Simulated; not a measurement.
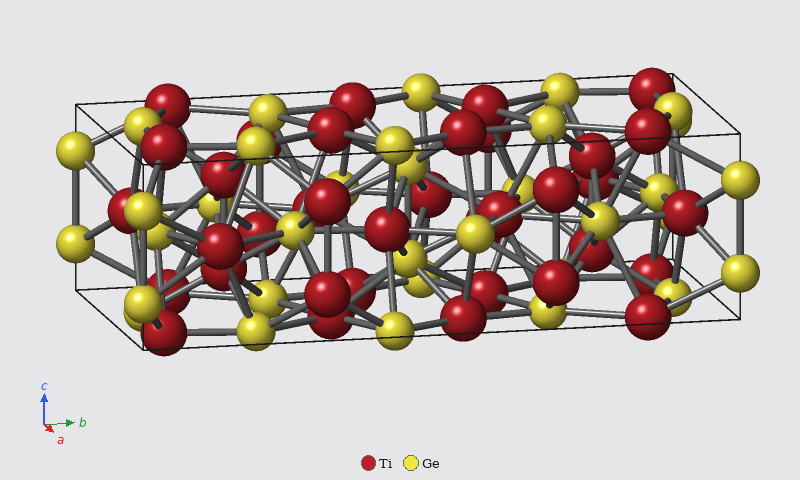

Structure drawing (ball-and-stick), viewed slightly off an axis. The outline marks the conventional unit cell.

The cell is given by a = 7.847 Å, b = 16.686 Å, c = 5.162 Å, α = 90.00°, β = 90.00°, γ = 90.00°.

The composition is Ti₆Ge₅.

What are the crystal system and the lattice centring?

Answer. Body-centred orthorhombic.

What is the dimensionality of the bonded network?

Answer. The bonds build a three-dimensional framework.

Its origin is a structure as deposited in the Crystallography Open Database. The cell was then strained or its atoms displaced on purpose. The atoms were relaxed in a fixed cell with DFT, PBE, plane-wave PAW, scalar-relativistic.

At this level of theory the run's own cell isn't at rest (compressed, at 7 GPa), so its distances can differ from those at equilibrium, the more so the softer the solid.

A run of the calculation behind this (22 atoms in its input) needed 4.6 min (wall time) on 4 threads of Arm Neoverse V1, with a peak memory of 4.7 GiB. The host was shared, and the program was a development build.
